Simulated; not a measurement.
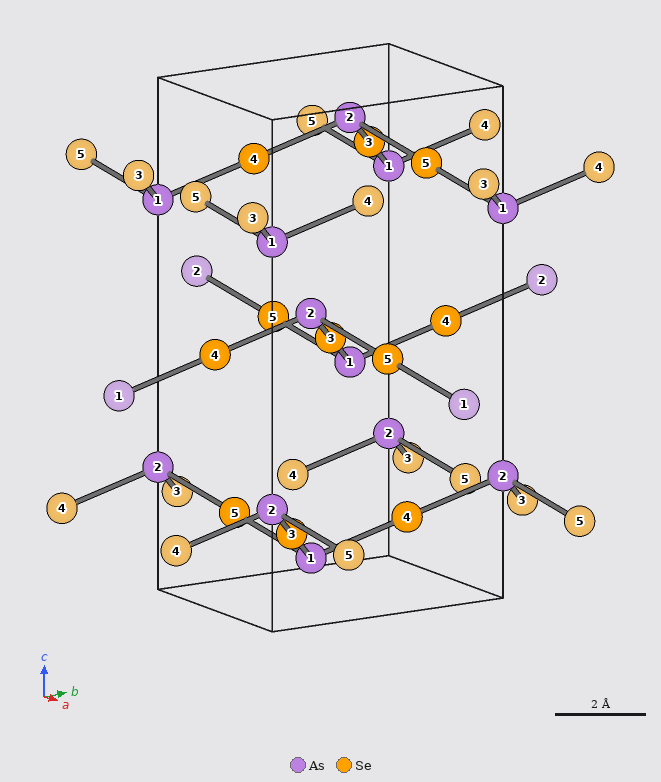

*The starting structure (ball-and-stick view of the cell 3 times as large as that of the calculation, set on its symmetry axes, seen slightly off an axis; neighbours outside the cell are drawn fainter; atoms are numbered from 1 in the order of the input).*

Near neighbours in the crystal (not all of them lie inside the picture): As has 3 Se at 2.42 Å; Se has 2 As at 2.42 Å.

## Run report: As2Se3, geometry relaxation

As2Se3 (R-3m, 5 atoms in the cell), set up with DFT, PBE, plane waves, norm-conserving potentials, spin-orbit coupling.

The structure was made by a generator, so it may or may not be a known phase.

The input
```yaml
crystal:
  lattice:
    - [3.9388124188, 2.2740744103, 3.8553083997]
    - [-3.9388124188, 2.2740744103, 3.8553083997]
    - [0.0, -4.5481488206, 3.8553083997]
  atoms:
    - { symbol: As, position: [0.7611751823, 0.7611751823, 0.7611751823] }
    - { symbol: As, position: [0.2388248177, 0.2388248177, 0.2388248177] }
    - { symbol: Se, position: [0.0, 0.5, 0.0] }
    - { symbol: Se, position: [0.0, 0.0, 0.5] }
    - { symbol: Se, position: [0.5, 0.0, 0.0] }
basis:
  ecutwfc: 420
kpoints:
  mp_grid: { grid: [6, 6, 6] }
hamiltonian:
  xc: pbe
  pseudopotentials: { kind: nc }
scf:
  occupations: { method: gaussian, width: 0.1 }
  max_iter: 100
output:
  forces: true
  eigenvalues: true
  stress: true
relax:
  adjacent_minimum: "off"
  f_tol: 0.01
  max_steps: 80
  cell: { stress_tol: 0.05 }
magnetization:
  spin_polarized: true
  spin_orbit: true
```

Hardware: 1 thread of Arm Neoverse N1, 98 GiB of memory available, shared host.

Launched with:
```bash
dft run input.yaml --threads 1 --pin off --max-ram 2560MiB --backend cpu --events-out ev --progress --plain --runs-dir out
```

Log
```
Error: 2 input errors — fix all and re-run
  1. inconsistent input (magnetization.spin_orbit, magnetization.noncollinear): true requires noncollinear: true — spin–orbit coupling acts on 2-spinor wavefunctions; set both flags
  2. inconsistent input (magnetization.spin_orbit, hamiltonian.pseudopotentials.kind): true requires a fully-relativistic hamiltonian.pseudopotentials.kind (nc_fr or paw_fr), or kind: all_electron without datasets and paw, which then solves Dirac's equation on LAPW. paw_fr resolves this project's PAW files (source: dft) by j as it reads them
```

Outcome

- outcome: refused by the program
- space group (tolerance 0.01 Å): R-3m (166)

Diagnosis

The input was spoiled on purpose: spin-orbit coupling on scalar files (`magnetization` and `hamiltonian.pseudopotentials`). The program refused the input: “2 input errors — fix all and re-run 1. inconsistent input (magnetization.spin_orbit, magnetization.noncollinear): true requires noncollinear: true — spin–orbit coupling acts on 2-spinor wavefunctions; set both flags 2 …”

Run time: the run behind this (5 atoms in its input) lasted 0.04 s of wall time on one thread of Arm Neoverse N1. The machine was shared, so the time is rough. The program was a development build.
